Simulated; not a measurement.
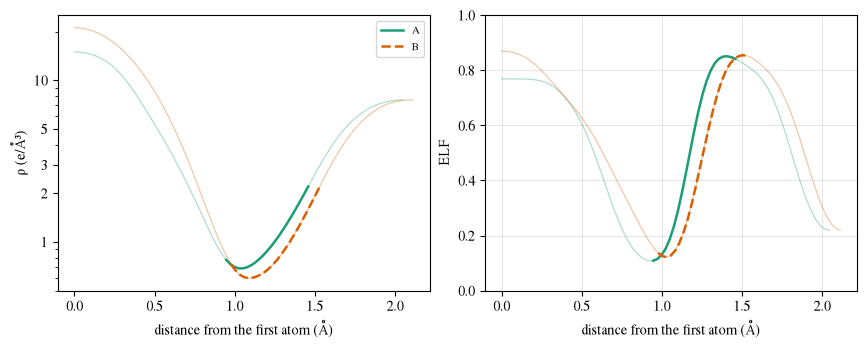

The picture shows: AgRhO2. Valence electron density and ELF along straight lines between neighbouring atoms. Thin, pale parts lie inside the atomic spheres.

Space group C2/m; started from the delafossite (3R) prototype, which need not be the ambient phase; changed on purpose from its base cell (uniaxial x strain +1.5%); computed pressure about −4 GPa in this cell; computed without spin polarisation.

Method: DFT, HSE06, plane waves, PAW.

Core electrons are frozen (PAW), and the valence fields are smoothed inside the atomic spheres.

Question: Which curve belongs to which contact (Ag–O and Rh–O)? The first atom named is at distance zero.

Answer: Curve A: Rh–O (2.05 Å): the density is about 0.69 e/Å³ at the midpoint; the ELF peaks at about 0.85 in the valence shell of O, 0.6 Å from its nucleus, and is about 0.15 at the midpoint. Curve B: Ag–O (2.11 Å): ρ at the midpoint is about 0.61 e/Å³; the ELF peaks at about 0.85 in the valence shell of O, 0.6 Å from its nucleus, and drops to about 0.10 between the two atoms; no localised pair shows between them.

The HSE06 single point behind this (4 atoms in its input) needed 2.6 min of wall time on 4 threads of Arm Neoverse V1, with a peak memory of 3.1 GiB. Launch command: `dft run input.yaml --threads 4 --pin off --max-ram 4608MiB --backend cpu --events-out ev --progress --plain --runs-dir out`. The host was shared, so the time is rough. The program was a development build.
